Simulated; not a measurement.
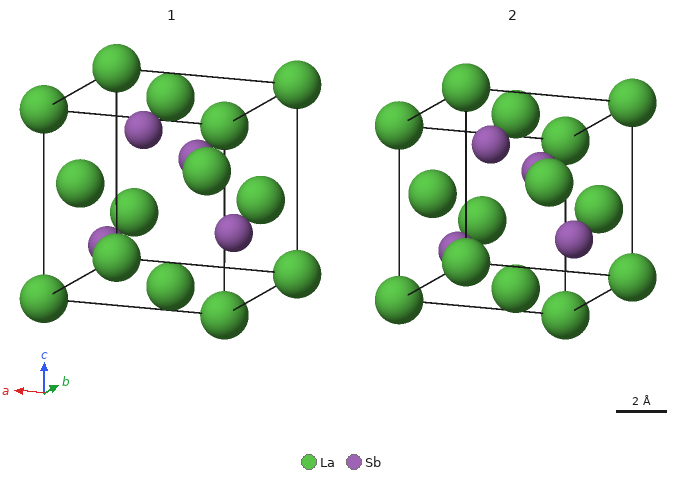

Two geometries of a crystal of LaSb (built on the zincblende type), drawn at one scale. One is the start of a relaxation, the other its converged end. The picture is a spheres-only view of the conventional cell (4 times the calculation's cell), seen from a free direction. Lengths and directions refer to the drawn axes.

Computed with an electronic-structure code, DFT, PBEsol, plane waves, PAW. Set-up: plane-wave cutoff 420 eV; k-point mesh 6 × 6 × 6; occupations fermi dirac; smearing width 0.03 eV; no spin polarisation; cell and atoms relaxed; force threshold 0.01 eV/Å; at most 120 steps.

Which one is relaxed?

Structure 2 is the relaxed one. No atom moves by more than 0.005 Å relative to the cell. The drawn cell changes as follows: a = b = c 7.793 → 7.181 Å (−7.9 %); the volume changes by −21.8 %. Among the contacts that change: La–Sb 3.375 → 3.109 Å. The space group stays F-43m (No. 216). The energy falls by 261 meV per atom in 4 accepted moves (5 points after the start). All forces vanish by symmetry, so only the cell relaxes. The pressure goes from −5.28 to −0.02 GPa. At 1 point the geometry stayed and the basis and grid were re-selected for the new cell (energy shift of 0.7 meV per atom at most each time). The run took 25 s on 2 threads of AMD EPYC (Zen 3), on a shared host, peak memory 0.45 GiB.
